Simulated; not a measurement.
System: LaPd3.

```
La Pd
1.0
     4.22800    0.00000    0.00000
     0.00000    4.22800    0.00000
     0.00000    0.00000    4.22800
La Pd
1 3
Cartesian
  0.0000 0.0000 0.0000
  0.0000 2.1140 2.1140
  2.1140 2.1140 0.0000
  2.1140 0.0000 2.1140
```

Space group Pm-3m; started from the AuCu3 prototype.

Method: DFT PBE, spin-orbit coupling, plane waves, PAW.

> Predict the valence pseudo-density and electron localisation function between the atoms.

La–Pd (2.99 Å): ρ at the midpoint is about 0.22 e/Å³; the ELF is about 0.15 at the midpoint: no shared electron pair shows on this line.

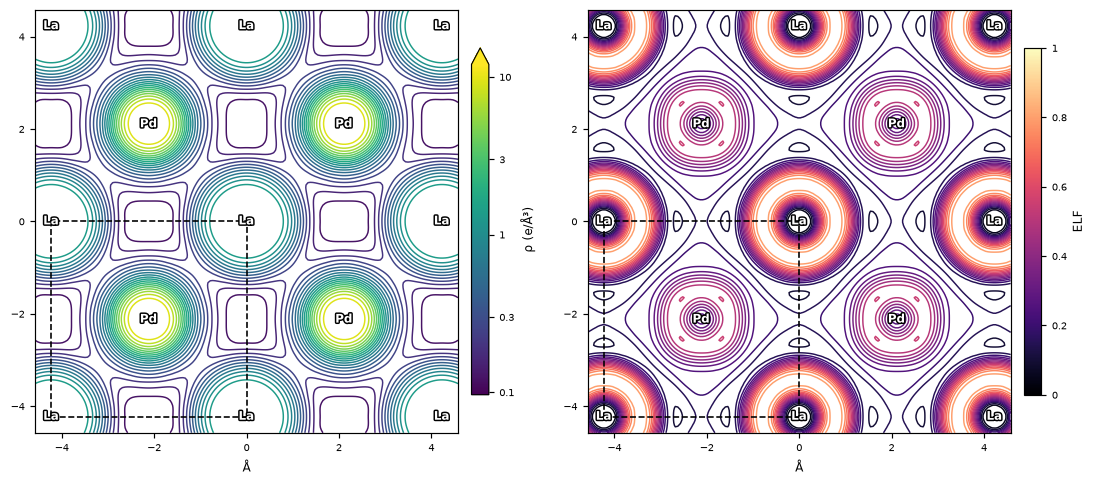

Computed valence pseudo-density and electron localisation function on the (100) plane of the conventional cell, in this order. 

The density is the valence pseudo-density of a PAW calculation; it isn't the true density close to the nuclei.

The PBE single point with spin-orbit coupling behind this (4 atoms in its input) took 7.8 s on 8 threads of AMD EPYC 9R45 (Zen 5), with a peak memory of 1.3 GiB. The host was shared with other jobs. The program was a development build.
